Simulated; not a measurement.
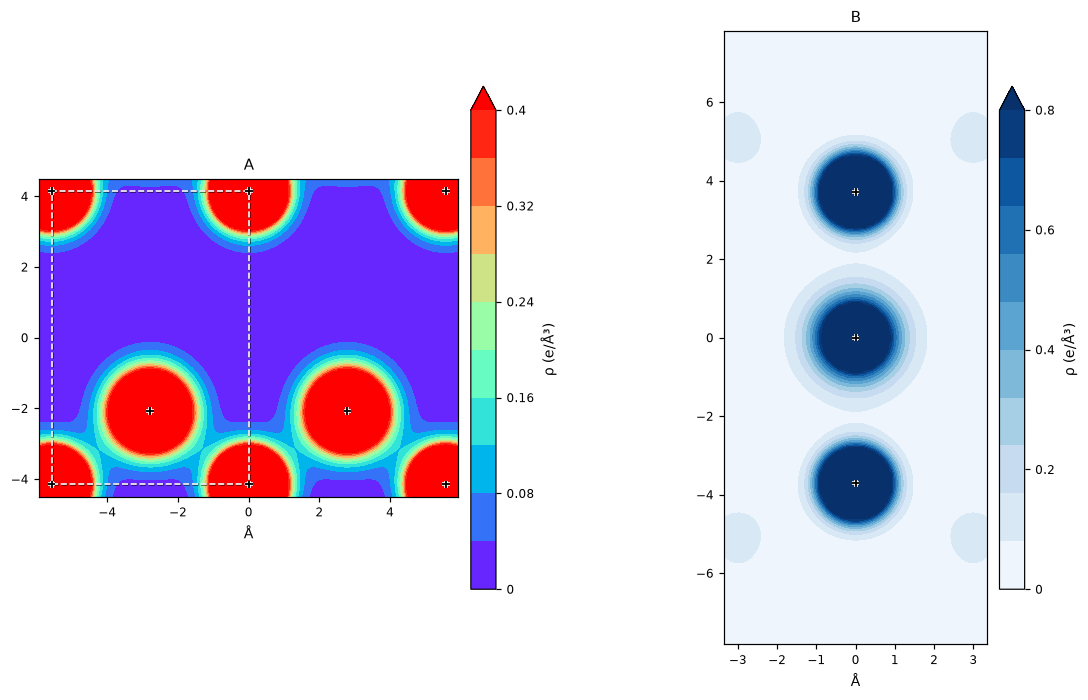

The valence charge density (pseudo) of 2 systems, each on a plane through atoms (crosses mark nuclei in the plane).

The calculation used an electronic-structure code, DFT, PBE, plane waves, PAW.

System 1: Rb2Te, the (010) plane of the conventional cell. Space group R-3m; started from the antifluorite prototype, which need not be the ambient phase; changed on purpose from its base cell (epitaxial 111 strain -1.0%).

```
CELL_PARAMETERS angstrom
4.23341 0.00000 -4.23341
-4.23341 4.23341 0.00000
8.62076 8.62076 8.62076
ATOMIC_POSITIONS crystal
Te 0.00000 0.00000 0.00000
Te 0.66667 0.33333 0.33333
Te 0.33333 0.66667 0.66667
Rb 0.00000 0.00000 0.24870
Rb 0.66667 0.33333 0.58204
Rb 0.33333 0.66667 0.91537
Rb 0.66667 0.33333 0.08463
Rb 0.33333 0.66667 0.41796
Rb 0.00000 0.00000 0.75130
```

System 2: TlI, the (010) plane of the conventional cell. Space group I-4m2; started from the zincblende prototype, which need not be the ambient phase; changed on purpose from its base cell (uniaxial x strain +5.2%).

```xyz
4
Lattice="0.0000 3.9433 -3.9433 0.0000 -3.9433 -3.9433 -8.3007 0.0000 0.0000" Properties=species:S:1:pos:R:3 pbc="T T T"
Tl   -4.1503    0.0000   -3.9433
Tl    0.0000    0.0000    0.0000
I    -6.2255   -1.9717   -1.9717
I    -2.0752    1.9717   -1.9717
```

### Match each panel to its system.

Panel A is system 2, TlI: the plane holds Tl and I. Tl–I (3.48 Å): the density is about 0.12 e/Å³ at the midpoint. Panel B is system 1, Rb2Te: the plane holds Te and Rb.

Of two timed runs behind this (PBE single point; inputs of 2 to 3 atoms), the shorter needed 2.4 s of wall time and the longer 3.2 s, on 2 to 4 threads (processor not recorded). Launch command of the longer: `dft run input.yaml --threads 4 --pin off --max-ram 3686MiB --backend cpu --events-out ev --progress --plain --runs-dir out`. The program was a development build.
